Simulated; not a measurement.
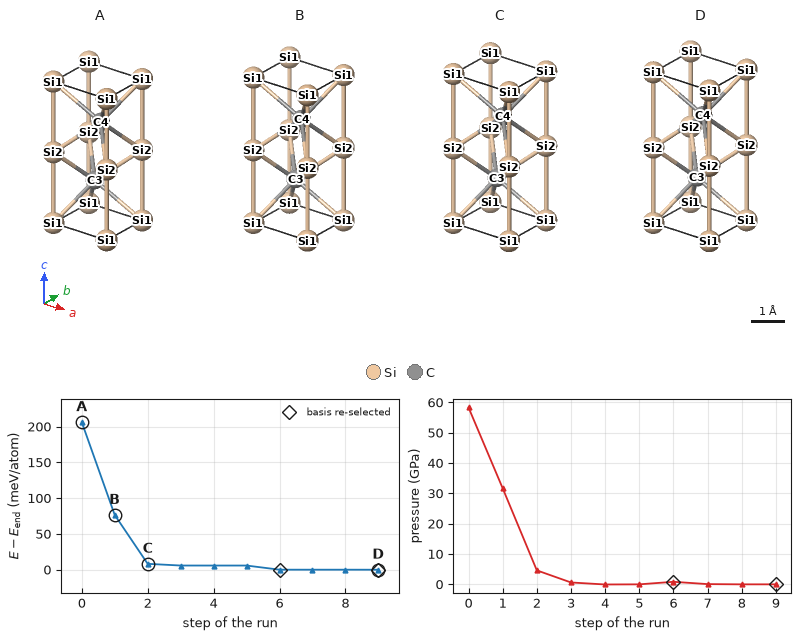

Frames of a relaxation of crystalline SiC (built on the NiAs type), marked on the history of the run. The picture is a ball-and-stick view of the cell of the calculation, seen slightly off an axis.

Computed with an electronic-structure code, DFT, PBE, plane waves, PAW. Set-up: plane-wave cutoff 420 eV; k-point mesh 12 × 12 × 6; occupations fermi dirac; smearing width 0.02 eV; no spin polarisation; cell and atoms relaxed; force threshold 0.005 eV/Å.

**What happens along the run?**

Over 7 accepted moves (9 points after the start) the energy falls by 206 meV per atom. All forces vanish by symmetry, so only the cell relaxes. The pressure goes from 58.34 to 0.00 GPa. At 2 points the geometry stayed and the basis and grid were re-selected for the new cell (energy shift of 5.8 meV per atom at most each time). The atoms keep their places relative to the cell (all moves are under 0.005 Å). The volume changes by +17.6 %, with a = b 2.733 → 2.871 Å (+5.0 %), c 4.455 → 4.748 Å (+6.6 %). Near-neighbour distances that change, for instance: Si1–Si2 2.227 → 2.374 Å, Si1–C3 1.931 → 2.038 Å. The space group stays P6_3/mmc (No. 194). Energy changes below include the shifts from bases selected anew. From step 0 to 1: volume +6.3 %, energy −130 meV per atom. From step 1 to 2: volume +8.5 %, energy −68.2 meV per atom. From step 2 to 9: volume +2.0 %, energy −8.2 meV per atom.

Time and hardware: the PBE relaxation behind this (4 atoms in its input) took 10 s of wall time on 2 threads of Arm Neoverse V1, with a peak memory of 0.32 GiB. Launch command: `dft run input.yaml --threads 2 --pin off --max-ram 2211MiB --backend cpu --events-out ev --progress --plain --runs-dir out`. The host was shared, so the time is rough. The program was a development build.
